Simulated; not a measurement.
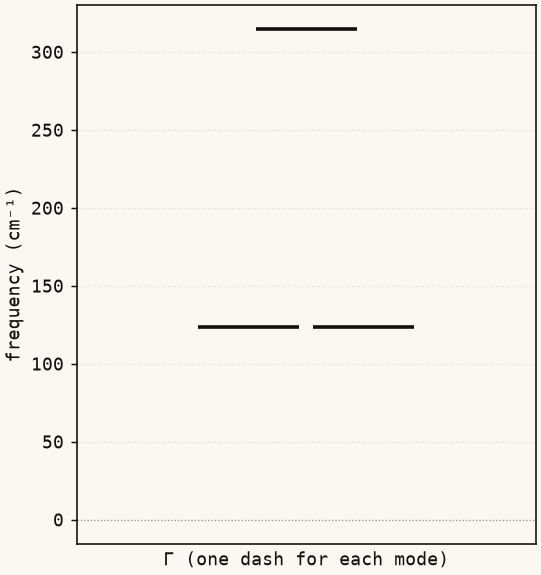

Caption: Zone-centre optical phonon frequencies (the three acoustic modes are left out) for Li, space group P6_3/mmc (No. 194).

No frequency is imaginary, so the structure is stable to these displacements (zone-boundary modes weren't tested here). The highest mode lies at 314.5 cm⁻¹. The optical modes lie at 123.7 (×2), 314.5 cm⁻¹.

Method: harmonic phonon frequencies at the zone centre with atoms at rest in the given cell, without the long-range term of polar modes, the three translations left out, imaginary frequencies are negative; plane waves with PAW datasets, Γ-centred k mesh. Level: PBE, no spin polarisation.

wave cutoff 420 eV; k mesh 20×20×12; occupations Fermi–Dirac; smearing width 0.15 eV; pressure 0 GPa; phonon method linear response.

Structure:
```
CELL_PARAMETERS angstrom
1.52901 -2.64796 0.01067
1.52901 2.64796 0.01067
-0.03540 0.00000 5.00983
ATOMIC_POSITIONS crystal
Li 0.33332 0.66668 0.25000
Li 0.66668 0.33332 0.75000
```

Note: metal sensitive to the k mesh.

Input of the run:
```
crystal:
  lattice:
    - [1.5290069828, -2.6479616469, 0.0106735377]
    - [1.5290069828, 2.6479616469, 0.0106735377]
    - [-0.0353980205, 0.0, 5.0098303451]
  atoms:
    - { symbol: Li, position: [0.3333221421, 0.6666778579, 0.25] }
    - { symbol: Li, position: [0.6666778579, 0.3333221421, 0.75] }
basis:
  ecutwfc: 420
kpoints:
  mp_grid: { grid: [20, 20, 12] }
hamiltonian:
  xc: pbe
scf:
  occupations: { method: fermi_dirac, width: 0.15 }
output:
  eigenvalues: true
phonons:
  method: dfpt
  eigenvectors: true
```

Launched with:
```bash
dft run input.yaml --threads 1 --pin off --max-ram 2560MiB --backend cpu --events-out ev --progress --plain --runs-dir out
```

Cost: the PBE phonon run behind this took 66 s (wall time) on one thread of Arm Neoverse V2, with a peak memory of 1.2 GiB. The host was shared, and the program was a development build.
